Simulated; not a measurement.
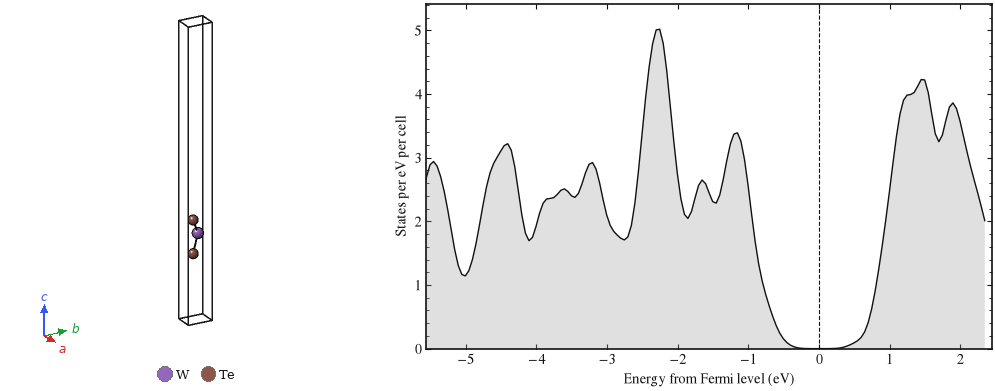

Density of states, beside the structure. Energies are counted from the Fermi level, put mid-gap where there is a gap. The curve is built from the levels of the k mesh with Gaussians 0.3 eV wide, which also blur the band edges.

Structure: Te$_{2}$W (slab), 3 atoms in the cell, 2H monolayer type.

Method: DFT, r2SCAN, plane waves, PAW, no spin polarisation, 12×12×1 k mesh, 500 eV cutoff.

### Metal or insulator, going by the density of states?

There is a gap; over the k points computed it is 1.11 eV (direct among those points).

### Where is the tallest peak of the filled states in the window?

Within the window shown, the tallest peak of the filled states lies 1.7 eV under the valence-band top, at about 5 states per eV and cell.

Spin-orbit coupling is left out, which matters for W and Te.

The r2SCAN single point behind this (3 atoms in its input) took 13 s on 4 threads of Intel Xeon Platinum 8259CL (Skylake/Cascade Lake). The host was shared with other jobs. The program was a development build.
